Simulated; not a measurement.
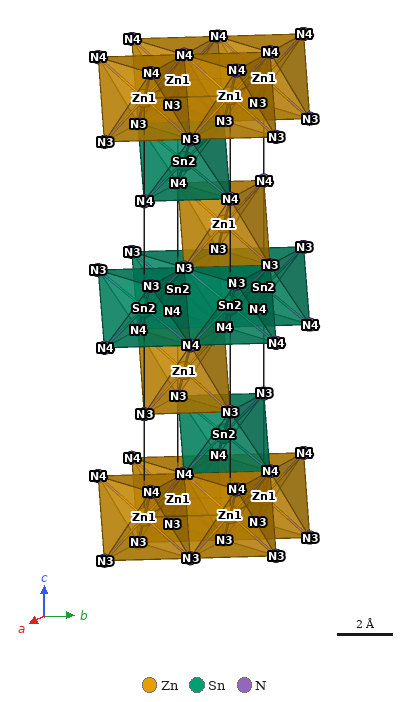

**Figure 1.** The structure (polyhedral view of the cell 3 times as large as that of the calculation, set on its symmetry axes, seen slightly off an axis; polyhedra are completed across the faces of the cell; atoms are numbered from 1 in the order of the input).

## ZnSnN2: a changed input and its effect

System: ZnSnN2 (4 atoms in the cell).
Method of the first run: DFT, r2SCAN, plane waves, PAW, no spin polarisation.

The structure was built on a prototype by a generator; it need not be a known phase. The geometry comes from this level: r2SCAN (a point of a series of strains). Text and figures count atoms from 1; the logs count them from 0 in places.

### Input file, the first run
```yaml
crystal:
  lattice:
    - [1.5836871722, 0.9143422152, 5.2528138224]
    - [-1.5836871722, 0.9143422152, 5.2528138224]
    - [0.0, -1.8286844304, 5.2528138224]
  atoms:
    - { symbol: Zn, position: [1.0, 0.0, 0.0] }
    - { symbol: Sn, position: [0.5, 0.5, 0.5] }
    - { symbol: "N", position: [0.2458299998, 0.2458299998, 0.2458299998] }
    - { symbol: "N", position: [0.7541700002, 0.7541700002, 0.7541700002] }
kpoints:
  mp_grid: { grid: [10, 10, 10] }
  band_path:
    path:
      - [0.0, 0.0, 0.0]
      - [0.5, 0.5, 0.5]
      - [0.8123176938, 0.1876823062, 0.5]
      - [0.5, -0.1876823062, 0.1876823062]
      - [0.5, 0.0, 0.0]
      - [0.3438411531, -0.3438411531, 0.0]
      - [0.6561588469, 0.0, 0.3438411531]
      - [0.5, 0.0, 0.5]
      - [0.0, 0.2, -0.2]
    npoints: 1
hamiltonian:
  xc: r2scan
scf:
  occupations: { method: fixed }
  n_extra_bands: 5
output:
  forces: true
  stress: true
  eigenvalues: true
```

Hardware: 4 threads of an Arm (aarch64) CPU, shared host.

### Output, shortened to warnings, some set-up lines, iterations and results (the first run)
```
Basis set: ecut = 500 eV, 1135 PW (Γ), FFT grids on a1−a3, a2−a3, a3, exchange–correlation on 96×96×180 points (64 copies of the dense FFT grid, shifted against one another)
Symmetry: 12 space group operations
k-points: 116 of 1000
Initial density: superposition of atomic densities (neutral atoms: chi_scale 0, normalization atom), corrected by the library's trained network
[...]
SCF iter   1: F=—  HF=-10133.224144 eV  |F-HF|=—  |Δ(HF+E_count)|=         —  Δρ=1.79e-2  dr2=7.51e-2  dr2_τ=1.45e-1  ethr=1.77e-3  ⟨swp⟩=5.0  Hψ=11132  notcnv=0  defer=347
SCF iter   2: F=—  HF=-10133.284076 eV  |F-HF|=—  |Δ(HF+E_count)|=   5.99e-2  Δρ=5.38e-3  dr2=9.00e-3  dr2_τ=5.54e-4  ethr=2.09e-4  ⟨swp⟩=2.0  Hψ=5323  notcnv=0  defer=348
SCF iter   3: F=—  HF=-10133.281988 eV  |F-HF|=—  |Δ(HF+E_count)|=   2.09e-3  Δρ=4.42e-3  dr2=4.04e-3  dr2_τ=1.02e-4  ethr=2.50e-5  ⟨swp⟩=2.0  Hψ=4062  notcnv=0  defer=348
SCF iter   4: F=—  HF=-10133.281781 eV  |F-HF|=—  |Δ(HF+E_count)|=   2.07e-4  Δρ=1.86e-3  dr2=1.14e-3  dr2_τ=7.08e-5  ethr=1.12e-5  ⟨swp⟩=2.2  Hψ=4270  notcnv=0  defer=348
SCF iter   5: F=—  HF=-10133.281586 eV  |F-HF|=—  |Δ(HF+E_count)|=   1.95e-4  Δρ=2.88e-4  dr2=1.81e-5  dr2_τ=1.14e-6  ethr=3.17e-6  ⟨swp⟩=2.1  Hψ=4088  notcnv=0  defer=347
SCF iter   6: F=—  HF=-10133.281588 eV  |F-HF|=—  |Δ(HF+E_count)|=   1.59e-6  Δρ=7.67e-5  dr2=1.31e-6  dr2_τ=1.17e-7  ethr=5.03e-8  ⟨swp⟩=2.0  Hψ=4567  notcnv=0  defer=121
SCF iter   7: F=—  HF=-10133.281588 eV  |F-HF|=—  |Δ(HF+E_count)|=   3.98e-7  Δρ=4.60e-5  dr2=8.46e-7  dr2_τ=5.26e-8  ethr=3.65e-9  ⟨swp⟩=2.0  Hψ=3959  notcnv=0  defer=121
SCF iter   8: F=—  HF=-10133.281588 eV  |F-HF|=—  |Δ(HF+E_count)|=   2.92e-8  Δρ=1.44e-5  dr2=1.13e-7  dr2_τ=9.67e-9  ethr=2.35e-9  ⟨swp⟩=2.0  Hψ=4011  notcnv=0  defer=121
SCF iter   9: F=-10133.281588 eV  HF=-10133.281588 eV  |F-HF|=9.00e-9  |Δ(HF+E_count)|=   2.07e-8  Δρ=4.80e-6  dr2=1.29e-8  dr2_τ=8.29e-11  ethr=2.78e-10  ⟨swp⟩=9.5  Hψ=12210 …
SCF 1 converged in 9 iterations: F = -10133.281588 eV  dr2 = 1.29e-8
NSCF: frozen V_eff on 9 k-points
SCF converged after 9 iterations
Free energy (F): -10133.281588 eV
Harris-Foulkes:  -10133.281588 eV  (|F-HF|=9.00e-9)
Internal energy: -10133.281588 eV  (E = F + TS)
E sigma→0 (E₀):  -10133.281588 eV
Fermi energy:    12.322343 eV
--- Per-component energies (eV) ---
  E_band       = 70.920954
  E_kinetic    = 579.637446
  E_local      = -2356.896760  (includes V_loc(G=0)·N_el)
  E_nonlocal   = 683.365168
  E_hartree    = 1152.648277
  E_xc         = -614.857515
  E_vxc        = -322.748651  (∫ρ·V_xc dr)
  E_paw        = -6281.206907  (= ΣΔE_a)
  E_vpaw       = -836.178518  (= ΣTr[D̂ρ^β])
  E_aug_tail   = -0.000019  (compensation charges beyond the density's cutoff)
  E_vtau       = 18.446753  (kinetic-family band-sum trace: ∫τ·v_τ [+ j·A + Jᵃ·Aᵃ] dr)
  E_ewald      = -3296.464851
  E_core_change = 0.493572  (= ΣΔE_core)
  E_smearing   = -0.000000  (= −TS)
  E_closure    = -0.000000  (closes the sum)
  Σ components = -10133.281588   (vs F -10133.281588, Δ=0.00e0)
--- Forces (eV/Å), atoms counted from 1 ---
  atom   1  Zn     0.00000000    -0.00000000     0.00000000
  atom   2  Sn    -0.00000000     0.00000000     0.00000000
  atom   3  N      0.00000000    -0.00000000     0.00005244
  atom   4  N      0.00000000     0.00000000    -0.00005244
  max |Σ_I F_I| component: 5.26e-30 eV/Å
--- Stress (GPa, compression-positive) ---
       -1.456063      -0.000000       0.000000
        0.000000      -1.456063       0.000000
        0.000000       0.000000      -6.779125
  P = ⅓ Tr σ = -3.2304 GPa (-32.304 kbar)
```

For the second run the input was changed thus:
```diff
-  xc: r2scan
+  xc: pbe
-  occupations: { method: fixed }
+  occupations: { method: fermi_dirac, width: 0.02 }
```

What does this change do to the results?

The total energies belong to different methods, so their difference says nothing on which is more stable or more accurate. The gap on the mesh goes from 1.08 to 0.64 eV. The pressure goes from −3.23 to 3.22 GPa. The largest force goes from 0.000 to 0.192 eV/Å. The functional changes from r2SCAN to PBE. The SCF takes 6 iterations against 9. The default cutoff goes from 500 to 420 eV with the change. The plane waves at Γ go from 1135 to 893.

### Output, shortened to warnings, some set-up lines, iterations and results (the second run)
```
Basis set: ecut = 420 eV, 893 PW (Γ), FFT grids on a1−a3, a2−a3, a3, exchange–correlation on 48×48×80 points (8 copies of the dense FFT grid, shifted against one another)
Symmetry: 12 space group operations
k-points: 116 of 1000
Initial density: superposition of atomic densities (neutral atoms: chi_scale 0, normalization atom), corrected by the library's trained network
[...]
SCF iter   1: F=—  HF=-10109.874774 eV  |F-HF|=—  |Δ(HF+E_count)|=         —  Δρ=1.86e-3  dr2=1.00e-3  ethr=1.77e-3  ⟨swp⟩=6.1  Hψ=13014  notcnv=0
SCF iter   2: F=—  HF=-10109.874461 eV  |F-HF|=—  |Δ(HF+E_count)|=   3.14e-4  Δρ=8.01e-4  dr2=1.86e-4  ethr=2.78e-6  ⟨swp⟩=2.0  Hψ=5701  notcnv=0  defer=3
SCF iter   3: F=—  HF=-10109.874487 eV  |F-HF|=—  |Δ(HF+E_count)|=   2.61e-5  Δρ=3.69e-4  dr2=2.41e-5  ethr=5.16e-7  ⟨swp⟩=2.1  Hψ=4519  notcnv=0  defer=3
SCF iter   4: F=—  HF=-10109.874499 eV  |F-HF|=—  |Δ(HF+E_count)|=   1.21e-5  Δρ=7.61e-5  dr2=1.61e-6  ethr=6.70e-8  ⟨swp⟩=2.4  Hψ=4419  notcnv=0  defer=3
SCF iter   5: F=—  HF=-10109.874499 eV  |F-HF|=—  |Δ(HF+E_count)|=   1.87e-7  Δρ=5.33e-5  dr2=6.62e-7  ethr=4.48e-9  ⟨swp⟩=2.0  Hψ=4642  notcnv=0  defer=3
SCF iter   6: F=-10109.874498 eV  HF=-10109.874498 eV  |F-HF|=5.83e-8  |Δ(HF+E_count)|=   2.98e-7  Δρ=9.12e-6  dr2=3.82e-8  ethr=2.78e-10  ⟨swp⟩=5.8  Hψ=12140  notcnv=0
SCF 1 converged in 6 iterations: F = -10109.874498 eV  dr2 = 3.82e-8
NSCF: frozen V_eff on 9 k-points
SCF converged after 6 iterations
Free energy (F): -10109.874498 eV
Harris-Foulkes:  -10109.874498 eV  (|F-HF|=5.83e-8)
Internal energy: -10109.874498 eV  (E = F + TS)
E sigma→0 (E₀):  -10109.874498 eV
Fermi energy:    12.890455 eV
--- Per-component energies (eV) ---
  E_band       = 91.100796
  E_kinetic    = 579.610271
  E_local      = -2350.131839  (includes V_loc(G=0)·N_el)
  E_nonlocal   = 680.797733
  E_hartree    = 1145.213426
  E_xc         = -637.332309
  E_vxc        = -298.415951  (∫ρ·V_xc dr)
  E_paw        = -6231.566778  (= ΣΔE_a)
  E_vpaw       = -811.188214  (= ΣTr[D̂ρ^β])
  E_aug_tail   = -0.000151  (compensation charges beyond the density's cutoff)
  E_ewald      = -3296.464851
  E_smearing   = -0.000000  (= −TS)
  E_closure    = -0.000000  (closes the sum)
  Σ components = -10109.874498   (vs F -10109.874498, Δ=0.00e0)
--- Forces (eV/Å), atoms counted from 1 ---
  atom   1  Zn     0.00000000     0.00000000     0.00000000
  atom   2  Sn     0.00000000     0.00000000    -0.00000000
  atom   3  N      0.00000000    -0.00000000     0.19188792
  atom   4  N      0.00000000     0.00000000    -0.19188792
  max |Σ_I F_I| component: 2.37e-30 eV/Å
--- Stress (GPa, compression-positive) ---
        4.899168       0.000000       0.000000
       -0.000000       4.899168      -0.000000
        0.000000      -0.000000      -0.151163
  P = ⅓ Tr σ = 3.2157 GPa (32.157 kbar)
```

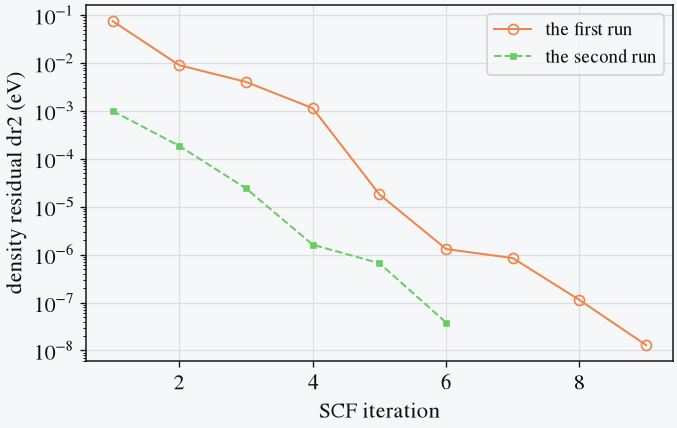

**Figure 2.** Convergence of the two runs: density residual dr2 against the SCF iteration. The first run takes 9 iterations in all, and the second run takes 6.

### The two runs side by side

```tsv
quantity	the first run	the second run
outcome	converged	converged
free energy per atom (eV)	−2533.3204	−2527.4686
gap on the mesh (eV)	1.08	0.64
pressure (GPa)	−3.23	3.22
largest force (eV/Å)	0.000	0.192
SCF iterations	9	6
irreducible k-points	116	116
plane waves at Γ	1135	893
wall time (shared host)	5.3 s	2.3 s
```
